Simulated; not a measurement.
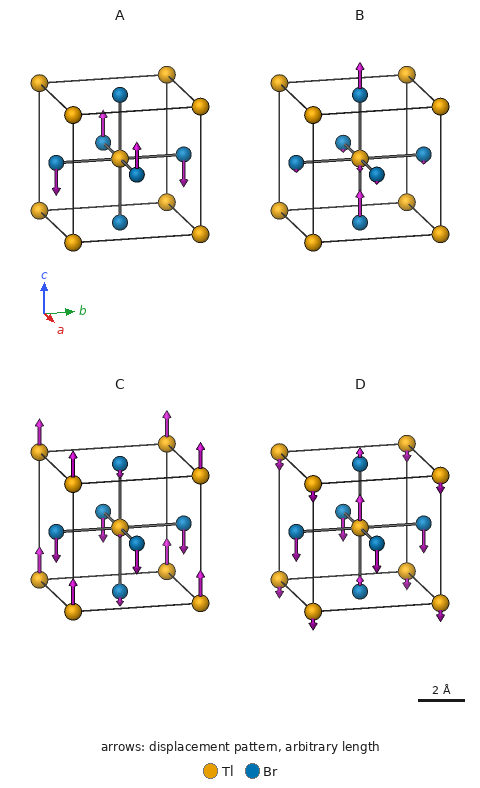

Four optical modes of a crystal of Tl2Br3 (a generated structure) at the zone centre, in no order (one member of each degenerate set). The purple arrows give the relative displacements of the atoms. A ball-and-stick model of the cell of the calculation, seen slightly off an axis.

Theory: DFT PBE, scalar-relativistic, plane waves, PAW. Settings: plane-wave cutoff 420 eV; k-point mesh 8 × 8 × 8; occupations fermi dirac; smearing width 0.15 eV; no spin polarisation.

The frequencies depend somewhat on the k-mesh and the smearing.

Question: Rank the modes by frequency, softest first.

Answer: C (38i cm⁻¹), A (4 cm⁻¹), D (38 cm⁻¹), B (130 cm⁻¹). C, T₁u: All motion is along c; it mainly bends the Br–Tl bonds; the kinetic energy is shared as Tl 58 %, Br 42 %. A, T₂u: The Tl (1b) and Tl (1a) atoms stay at rest; all motion is along c; atoms of one kind move against one another, with no net shift of their sublattice; the Br–Tl bond lengths don't change to first order, so for these it is a bending, tilting or sliding motion. D, T₁u: All motion is along c; it mainly bends the Br–Tl bonds; the kinetic energy is shared as Tl 64 %, Br 36 %. B, T₁u: The Tl (1a) atoms hardly move; all motion is along c; of the bonds it mainly stretches Br–Tl, some lengthening while others shorten; the kinetic energy is shared as Br 86 %, Tl 14 %. The crystal is metallic in this run.

Limits of the set-up: an odd number of electrons was run without spin polarisation, which fails if the electron would localise.

The PBE phonon run behind this took 6.2 min on one thread of Arm Neoverse V1, with a peak memory of 2 GiB. The command was `dft run input.yaml --threads 1 --pin off --max-ram 3072MiB --backend cpu --events-out ev --progress --plain --runs-dir out`. The host was shared, so the time is rough. The program was a development build.
